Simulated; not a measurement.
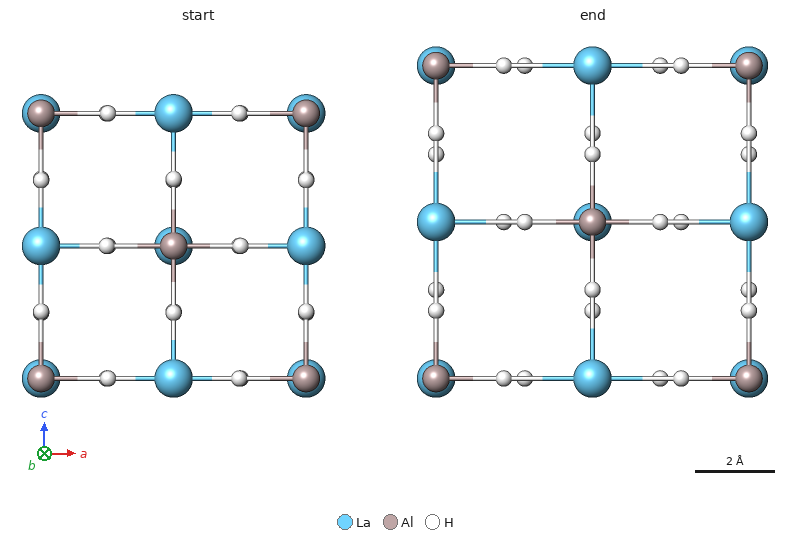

The structure of crystalline LaAlH6 (built on the MgZrF6-225 type type) before (left) and after (right) a relaxation, at one scale.

Style: ball-and-stick. Shown: the conventional cell (4 times the calculation's cell), along the b axis. Lengths and directions refer to the drawn axes.

Theory: DFT, PBEsol, plane waves, PAW. Set-up: plane-wave cutoff 420 eV; k-point mesh 6 × 6 × 6; occupations fermi dirac; smearing width 0.03 eV; no spin polarisation; cell and atoms relaxed; force threshold 0.01 eV/Å; at most 120 steps.

Question: Describe what moved and what it gained.

Answer: The energy falls by 9.334 eV per cell of the calculation in 7 accepted moves (9 points after the start). Largest force component: 6.2 eV/Å at the start, 0.00038 eV/Å at the end. The pressure goes from 49.77 to 0.00 GPa. At 2 points the geometry stayed and the basis and grid were re-selected for the new cell (energy shift of 0.163 eV per cell of the calculation at most each time). The largest moves relative to the cell, 0.29 Å, are those of H atoms. Al and La stay in place. The volume changes by +64.3 %, with a = b = c 6.757 → 7.973 Å (+18.0 %). Among the contacts that change: H–La 1.673 → 2.260 Å, Al–H 1.705 → 1.726 Å. The space group stays Fm-3m (No. 225). The run took 15 s on 4 threads of Intel(R) Xeon(R) Processor @ 2.50GHz (Skylake/Cascade Lake) (shared host), peak memory 0.48 GiB.
